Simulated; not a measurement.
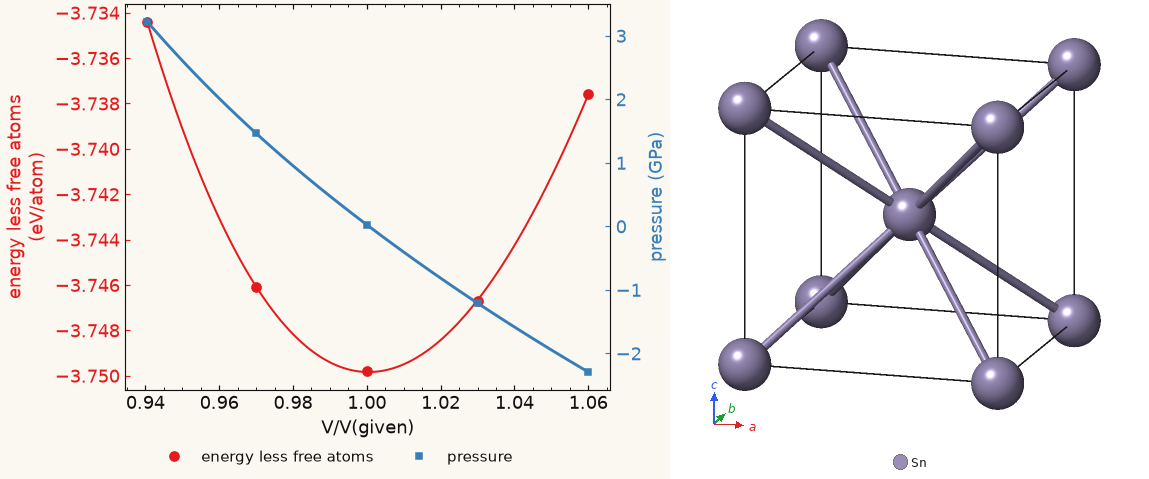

The plot gives the computed energy less free atoms and pressure against V/V(given) for Sn, space group Im-3m (No. 229). The conventional cell is drawn beside the plot.

Cell as given: a = 3.297 Å, b = 3.297 Å, c = 3.297 Å, α = 109.47°, β = 109.47°, γ = 109.47°; 1 atom.

Calculation: periodic Kohn-Sham DFT of a crystal at fixed atoms, scaled to the stated factor times the given cell; pressure positive in compression, energy less spherical unpolarised free atoms. Level: PBE.

method all-electron LAPW; relativity scalar; k mesh 15×15×15; occupations Fermi–Dirac; smearing width 0.03 eV; basis error target 1 (meV/atom); nucleus Gaussian.

V(given) is 27.58 Å³/atom.

Tabulate the plotted points.

```csv
V/V(given),energy less free atoms (eV/atom),pressure (GPa)
0.941,-3.7344,3.220
0.970,-3.7461,1.463
1.000,-3.7498,0.023
1.030,-3.7467,-1.210
1.060,-3.7376,-2.295
```

Run times: 5 timed runs behind this needed 6.3 to 12 s of wall time each (median 7 s), on one thread of Arm Neoverse V2. The hosts were shared, so the times are rough. The program was a development build.
